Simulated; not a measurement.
```yaml
crystal:
  lattice:
    - [6.17579, 0.00000, 0.00000]
    - [0.00000, 6.17579, 0.00000]
    - [0.00000, 0.00000, 6.17579]
  atoms:
    - { symbol: Sb, position: [0.25000, 0.25000, 0.25000] }
    - { symbol: Sb, position: [0.75000, 0.75000, 0.25000] }
    - { symbol: Sb, position: [0.75000, 0.25000, 0.75000] }
    - { symbol: Sb, position: [0.25000, 0.75000, 0.75000] }
    - { symbol: Sb, position: [0.75000, 0.25000, 0.25000] }
    - { symbol: Sb, position: [0.25000, 0.75000, 0.25000] }
    - { symbol: Sb, position: [0.25000, 0.25000, 0.75000] }
    - { symbol: Sb, position: [0.75000, 0.75000, 0.75000] }
    - { symbol: Os, position: [0.00000, 0.00000, 0.00000] }
    - { symbol: Os, position: [0.50000, 0.50000, 0.00000] }
    - { symbol: Os, position: [0.50000, 0.00000, 0.50000] }
    - { symbol: Os, position: [0.00000, 0.50000, 0.50000] }
```

Space group Fm-3m; a generated structure, not necessarily the stable one; changed on purpose from its base cell (volume × 0.88); computed pressure about 22 GPa in this cell; computed without spin polarisation.

Computed with DFT PBE, scalar-relativistic, plane waves, PAW.

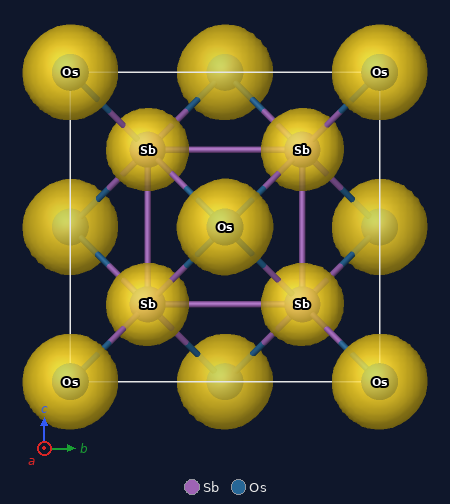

Sb2Os. Isosurface of the valence charge density (pseudo) at 1 e/Å³ (yellow), seen along the a axis. Sticks mark near contacts.

In a PAW calculation such maps are meaningful between the atoms, not at the nuclei.

Q: How is the density connected at this value?

A: At this value the density breaks into separate islands; it holds about 65 % of the electrons treated as valence (semicore included). It bridges none of the near contacts. It is pinched off along the shortest Sb–Os (2.67 Å) and Sb–Sb (3.09 Å) contacts. On the grid the lowest density along these lines, outside the cores, is 0.48 e/Å³ (Sb–Os, 2.67 Å) and 0.24 e/Å³ (Sb–Sb, 3.09 Å).

Q: Does the calculation make it a metal, or give it a gap?

A: It has no gap at the Fermi level in this calculation.

The PBE single point behind this (3 atoms in its input) took 5.2 s on one thread of Arm Neoverse V2, with a peak memory of 0.36 GiB. Launch command: `dft run input.yaml --threads 1 --pin off --max-ram 2560MiB --backend cpu --events-out ev --progress --plain --runs-dir out`. The host was shared with other jobs. The program was a development build.
